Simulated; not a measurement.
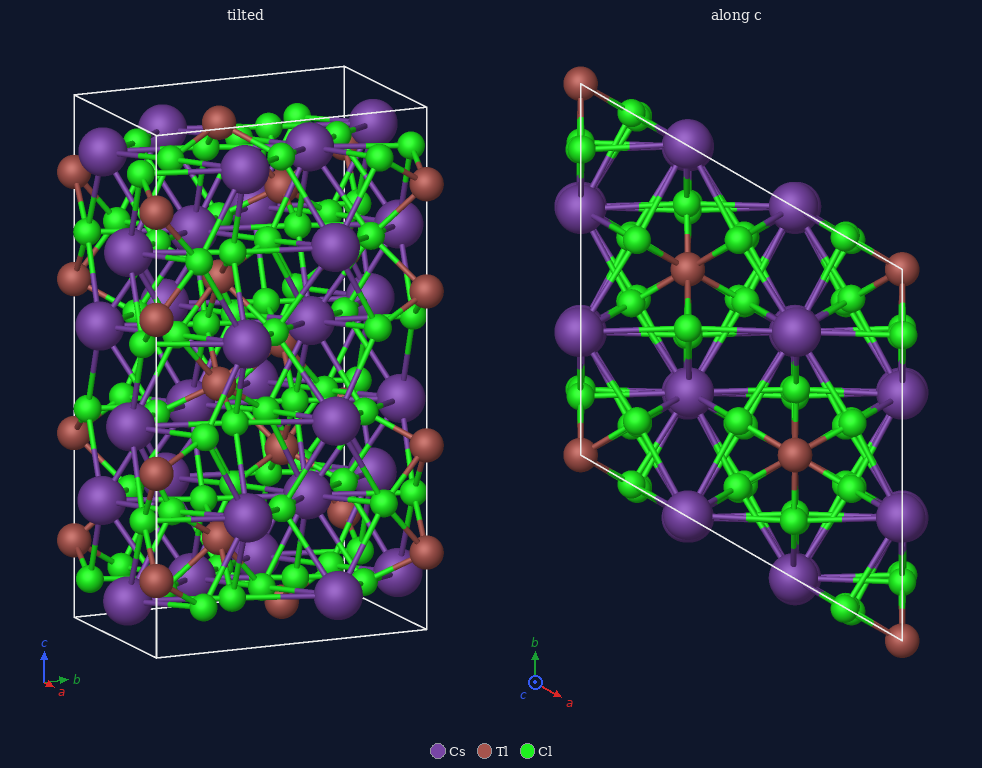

Crystal structure, ball-and-stick style, seen slightly off an axis and along the c axis. The edges of the conventional unit cell are marked.

Connected in the drawing: Cl–Cs up to 4.50 Å, Cl–Tl up to 3.18 Å (cut-off distances).

The composition is Cs3Tl2Cl9.

**Describe the environment of the Cs atoms.**

Each Cs has twelve Cl in an anticuboctahedral arrangement.

**How many neighbours does Tl have, and of what kind?**

Six Cl in a distorted octahedral arrangement.

**Describe the connectivity.**

With all bonds counted the structure is a three-dimensional framework. Leaving out the bonds to Cs, what remains is separate Tl2Cl9 groups.

Provenance: a structure as deposited in the Crystallography Open Database. Earlier steps of the study may have refined or changed the cell and positions. The program was used for an electronic-structure calculation on it.

Run time: the run behind this (28 atoms in its input) took 74 s of wall time on 2 threads of Arm Neoverse V2, with a peak memory of 3.5 GiB. The host was shared with other jobs. The program was a development build.
